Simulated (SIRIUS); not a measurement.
# NbW: 7 runs along one coordinate

System: NbW (Fm-3m, 2 atoms in the cell).
Method: Kohn-Sham DFT of a periodic cell, PBE, dojo-sr-pbe-0.4.1-standard, no spin polarisation (SIRIUS 7.10.0).

The 7 runs differ only in the geometry, by an even scaling of the cell at fixed fractional positions. The structure was built on a prototype by a generator; it need not be a known phase.

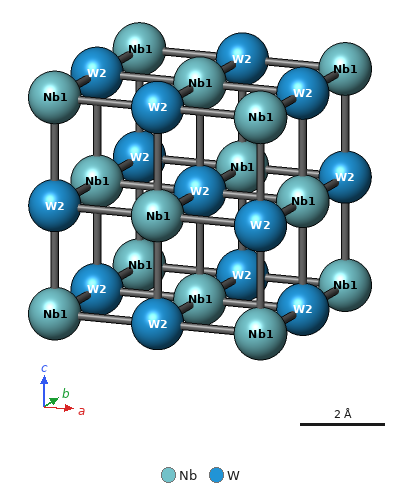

Figure 1. The structure of run 4 (ball-and-stick view of the cell 4 times as large as that of the calculation, set on its symmetry axes, seen slightly off an axis; atoms are numbered from 1 in the order of the input). An atom can appear more than once, as a periodic image.

## Input of run 4
```
{
  "control": {
    "processing_unit": "cpu",
    "verbosity": 2,
    "num_bands_to_print": 22,
    "print_forces": true,
    "print_stress": true
  },
  "parameters": {
    "electronic_structure_method": "pseudopotential",
    "xc_functionals": ["XC_GGA_X_PBE", "XC_GGA_C_PBE"],
    "gk_cutoff": 9.1,
    "pw_cutoff": 18.2,
    "ngridk": [9, 9, 9],
    "shiftk": [0, 0, 0],
    "smearing": "fermi_dirac",
    "smearing_width": 0.0018374661,
    "num_bands": 22,
    "num_mag_dims": 0,
    "num_dft_iter": 100,
    "energy_tol": 1e-08,
    "density_tol": 1e-06
  },
  "iterative_solver": {
    "type": "davidson",
    "min_tolerance": 1e-09,
    "tolerance_scale": [0.1, 0.25]
  },
  "mixer": {
    "type": "anderson",
    "beta": 0.7,
    "max_history": 8
  },
  "settings": {
    "tol_ne": 1e-10,
    "pseudo_grid_cutoff": 6.5
  },
  "unit_cell": {
    "lattice_vectors": [
      [0.0, 0.707106781187, 0.707106781187],
      [0.707106781187, 0.0, 0.707106781187],
      [0.707106781187, 0.707106781187, 0.0]
    ],
    "lattice_vectors_scale": 7.1604726888,
    "atom_coordinate_units": "lattice",
    "atom_types": ["Nb", "W"],
    "atom_files": {
      "Nb": "Nb.json",
      "W": "W.json"
    },
    "atoms": {
      "Nb": [
        [0.0, 0.0, 0.0]
      ],
      "W": [
        [0.5, 0.5, 0.5]
      ]
    }
  }
}
```

Command:
```bash
upf_to_json Nb.upf
upf_to_json W.upf
OMP_NUM_THREADS=1 sirius.scf --input=sirius.json --output=out.json --task=0
```

Lattice vectors (Å) and fractional positions of run 4:
```
   0.000000    2.679340    2.679340
   2.679340    0.000000    2.679340
   2.679340    2.679340    0.000000
Nb  0.000000  0.000000  0.000000
W   0.500000  0.500000  0.500000
```

Run 6 has the same physical settings and fractional positions; its lattice vectors (Å) are:
```
   0.000000    2.714599    2.714599
   2.714599    0.000000    2.714599
   2.714599    2.714599    0.000000
```

## Results, with one run withheld

```tsv
run	volume per atom (Å³)	free energy per atom, from the lowest run given (meV)	pressure (GPa)
1	18.081	41.14	11.99
2	18.465	17.68	7.57
3	18.850	4.30	3.59
4	19.235	0.00	0.00
5	19.619	3.89	−3.24
6	20.004	?	?
7	20.389	33.15	−8.81
```

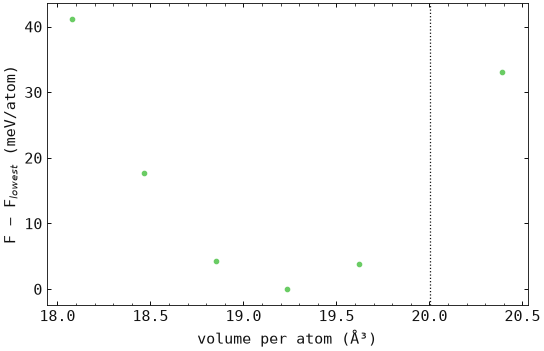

Figure 2. Free energy per atom of the runs given; the dotted line marks run 6.

What should run 6 give?

A cubic polynomial in V^(−2/3) (the Birch–Murnaghan form), fitted to the 6 runs given, misses them by at most 0.01 meV per atom. With x = V^(−2/3) − 0.14004 Å⁻², it reads F = 0.67405 + 1791 x + 1.1883e+06 x² + 8.873e+05 x³ (meV per atom). At run 6 it gives 15.19 meV per atom, and the run itself gives 15.18. The slope of the fit gives a pressure −dF/dV of −6.13 GPa there, and the run prints −6.17 GPa. The fit has its minimum at 19.237 Å³ per atom, where V d²F/dV² gives 170 GPa: the bulk modulus at this level, since symmetry fixes the shape and the positions.

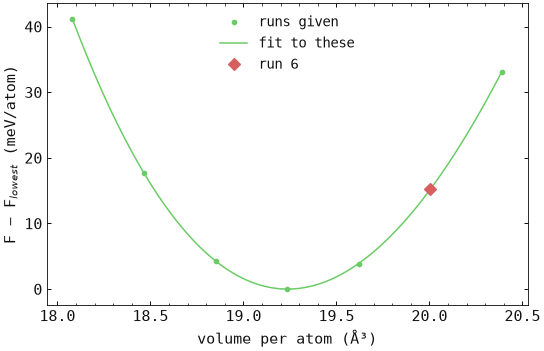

Figure 3. The fit and the withheld run.

## Some lines of the output (run 6)
```
[...]
[find] Total energy                   :    -138.05084071 (Ha),    -276.10168141 (Ry)
[find] Free energy (E-TS)             :    -138.05123359 (Ha),    -276.10246717 (Ry)
[find] Efermi                         :       0.60472801
[find] Total energy                   :    -138.05084072 (Ha),    -276.10168145 (Ry)
[find] Free energy (E-TS)             :    -138.05123370 (Ha),    -276.10246740 (Ry)
[find] Efermi                         :       0.60471454
[find] Total energy                   :    -138.05084076 (Ha),    -276.10168152 (Ry)
[find] Free energy (E-TS)             :    -138.05123373 (Ha),    -276.10246746 (Ry)
[find] Efermi                         :       0.60471569
[find] Total energy                   :    -138.05084078 (Ha),    -276.10168155 (Ry)
[find] Free energy (E-TS)             :    -138.05123374 (Ha),    -276.10246748 (Ry)
[find] Efermi                         :       0.60471678
[find] Total energy                   :    -138.05084078 (Ha),    -276.10168156 (Ry)
[find] Efermi                         :       0.60471687
```

Notes: Spin–orbit coupling is left out, which matters for W.

Time and hardware: 7 timed runs behind this (PBE single point; inputs of 2 atoms) took 74 to 79 s of wall time each (median 77 s), on one thread of Arm Neoverse V1. The hosts were shared with other jobs, which can slow a run.
